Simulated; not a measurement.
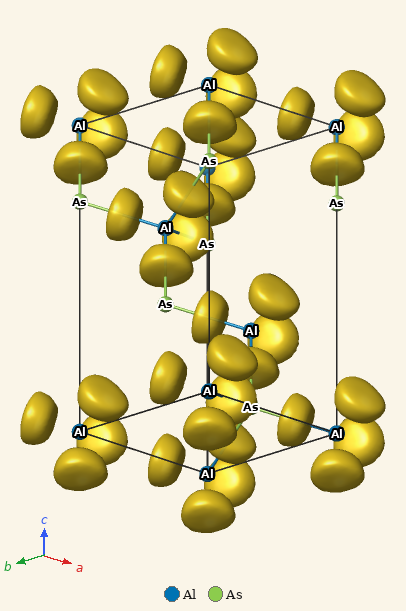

AlAs. Isosurface of the electron localisation function at 0.75 (yellow), seen at an oblique angle. Core shells and regions of very low density are left out. Sticks mark near contacts.

Space group R3m; started from the zincblende prototype, which need not be the ambient phase; changed on purpose from its base cell (epitaxial 111 strain -1.0%); computed pressure about 3 GPa in this cell.

Method: DFT, PBE, plane waves, PAW.

Core electrons are frozen (PAW), and the valence fields are smoothed inside the atomic spheres.

```cif
data_structure
_symmetry_space_group_name_H-M 'P 1'
_symmetry_Int_Tables_number 1
_cell_length_a 3.9747
_cell_length_b 3.9747
_cell_length_c 9.8835
_cell_angle_alpha 90.000
_cell_angle_beta 90.000
_cell_angle_gamma 120.000
_cell_volume 135.22
loop_
_atom_site_label
_atom_site_type_symbol
_atom_site_fract_x
_atom_site_fract_y
_atom_site_fract_z
_atom_site_occupancy
Al1 Al 0.00000 0.00000 0.99927 1
Al2 Al 0.33333 0.66667 0.66594 1
Al3 Al 0.66667 0.33333 0.33261 1
As1 As 0.00000 0.00000 0.75073 1
As2 As 0.33333 0.66667 0.41739 1
As3 As 0.66667 0.33333 0.08406 1
```

> Identify the bonds, lone pairs and shells in this picture.

At this value the surface marks out twelve regions between bonded Al–As atoms (shared pairs), counted in one cell of 6 atoms. Regions shared between cells count once.

Values along some short contacts:
Al–As (2.44 Å): the ELF peaks at about 0.90 between the atoms, as expected for localised, covalent bonding.

The PBE single point behind this (2 atoms in its input) took 1.7 s of wall time on 2 threads of AMD EPYC 7R13 (Zen 3), with a peak memory of 0.46 GiB. Launch command: `dft run input.yaml --threads 2 --pin off --max-ram 18432MiB --backend cpu --events-out ev --progress --plain --runs-dir out`. The host was shared, and the program was a development build.
